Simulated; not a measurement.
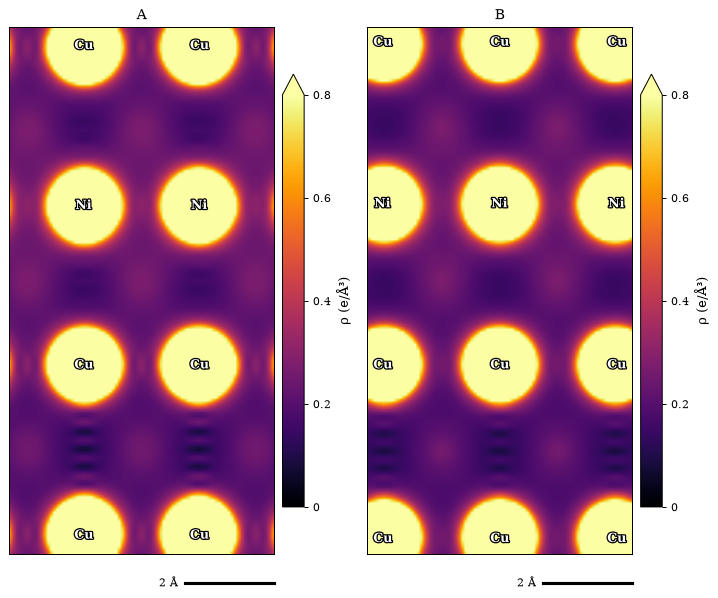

CuNi. The valence charge density (pseudo) of two cells that differ in size, on the (010) plane of each (indices in the axes of the calculation cell), at one length scale and on one colour scale: B has 12.5 Å³ an atom and A 12.1.

These are results of DFT PBE, scalar-relativistic, plane waves, PAW, not measurements.

In a PAW calculation such maps are meaningful between the atoms, not at the nuclei.

The larger cell:

```yaml
crystal:
  lattice:
    - [2.60700, 0.00000, 0.00000]
    - [0.00000, 2.60700, 0.00000]
    - [0.00000, 0.00000, 11.06230]
  atoms:
    - { symbol: Cu, position: [0.50000, 0.50000, 0.82507] }
    - { symbol: Cu, position: [0.00000, 0.00000, 0.00000] }
    - { symbol: Cu, position: [0.50000, 0.50000, 0.17493] }
    - { symbol: Ni, position: [0.00000, 0.00000, 0.65649] }
    - { symbol: Ni, position: [0.00000, 0.00000, 0.34351] }
    - { symbol: Ni, position: [0.50000, 0.50000, 0.50000] }
```

The smaller cell: a = 2.577 Å, b = 2.577 Å, c = 10.913 Å, α = 90.00°, β = 90.00°, γ = 90.00°.

> What changes from the larger cell to the smaller?

From the larger cell to the smaller, one Ni–Ni contact goes from 2.61 to 2.58 Å, and the density at its midpoint from 0.28 to 0.31 e/Å³; Cu–Cu goes from 2.61 to 2.58 Å, and the density at its midpoint from 0.26 to 0.3 e/Å³; the pressure goes from −12 to −8 GPa.

Time and hardware: of two timed runs behind this (PBE fixed-volume relaxation; inputs of 6 atoms), the shorter needed 5.8 min of wall time and the longer 6 min, on one thread of Arm Neoverse V1. Launch command: `dft run input.yaml --threads 1 --pin off --max-ram 2560MiB --backend cpu --events-out ev --progress --plain --runs-dir out`. The hosts were shared with other jobs. The program was a development build.
